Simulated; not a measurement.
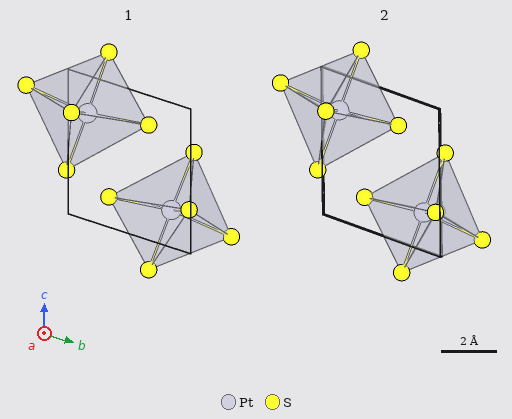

Two geometries of a crystal of PtS₂ (built on the TiO2-15 type type), drawn at one scale. One is the start of a relaxation, the other its converged end. A polyhedral model of the cell of the calculation, seen along the a axis.

Level of theory: DFT, PBEsol, plane waves, PAW. Settings: plane-wave cutoff 420 eV; k-point mesh 4 × 4 × 4; occupations fermi dirac; smearing width 0.05 eV; no spin polarisation; cell and atoms relaxed; force threshold 0.01 eV/Å; at most 120 steps.

Which of the two is the end point?

Structure 2 is the relaxed one. Case: shaken. The largest move relative to the cell is that of an S atom, 0.13 Å along [0 −3 −1]. By element the largest moves are S 0.13 Å, Pt 0.07 Å. The drawn cell changes as follows: a 4.693 → 4.842 Å (+3.2 %), b 4.736 → 4.602 Å (−2.8 %), c 5.574 → 5.706 Å (+2.4 %), α 107.9° → 110.1°, β 107.6° → 108.3°, γ 87.5° → 88.5°; the volume changes by +0.6 %. Among the contacts that change: Pt–S 2.221 → 2.323 Å, Pt–S 2.459 → 2.368 Å, Pt–S 2.530 → 2.452 Å, Pt–S 2.486 → 2.549 Å. Among the angles between lasting bonds that change: S–Pt–S 148.8° → 158.4°, Pt–S–Pt 148.8° → 158.4°, S–Pt–S 88.1° → 94.7°. The space group (tolerance 0.01 Å) goes from P1 (No. 1) to P-1 (No. 2). The energy falls by 35.8 meV per atom in 10 accepted moves (12 points after the start). Largest force component: 1.9 eV/Å at the start, 0.0022 eV/Å at the end. The pressure goes from 2.32 to 0.01 GPa. The line search rejected the trial step at point 10 of the run, counted from 0. At 1 point the geometry stayed and the basis and grid were re-selected for the new cell (energy shift of less than 0.05 meV per atom at most each time). Cost: 71 s on 2 threads of Arm Neoverse V1 (shared host), peak memory 0.4 GiB.
